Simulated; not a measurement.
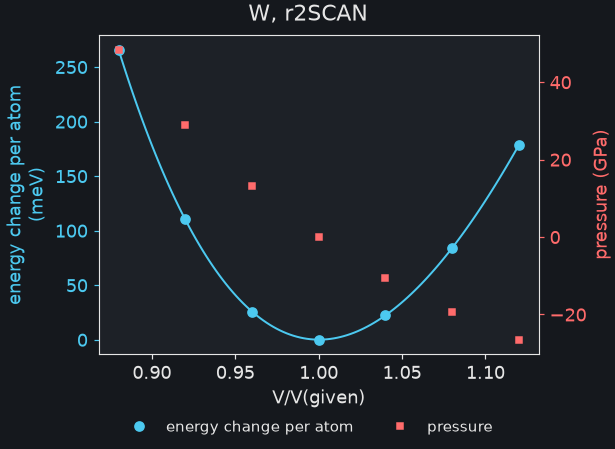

The picture above shows the energy change per atom and pressure against V/V(given) for W, space group P6_3/mmc (No. 194).

Cell as given: a = 2.757 Å, b = 2.757 Å, c = 4.956 Å, α = 90.00°, β = 90.00°, γ = 120.00°; 2 atoms.

Computed with an electronic-structure code: plane-wave DFT, scalar-relativistic PAW made under PBE with cores redone for the functional, no dispersion; the given relaxed cell is scaled uniformly, energy at zero smearing counts from the unscaled cell, pressure at the given Fermi-Dirac smearing is positive in compression. Level: r2SCAN, no spin polarisation.

| setting | value |
| --- | --- |
| wave cutoff | 500 eV |
| smearing width | 0.1 eV |
| k mesh | 15×15×7 |

V(given) is 16.31 Å³/atom.

Give the values behind the plot as a table.

| V/V(given) | energy change per atom (meV) | pressure (GPa) |
| --- | --- | --- |
| 0.88 | 266 | 48.42 |
| 0.92 | 110 | 29.02 |
| 0.96 | 26 | 13.13 |
| 1.00 | 0 | 0.09 |
| 1.04 | 22 | −10.62 |
| 1.08 | 84 | −19.38 |
| 1.12 | 178 | −26.53 |

Cost: 7 timed runs behind this (r2SCAN equation of state; inputs of 2 atoms) took 9.5 to 12 s of wall time each (median 11 s), on one thread of Intel Xeon Platinum 8259CL (Skylake/Cascade Lake). The hosts were shared with other jobs. The program was a development build.
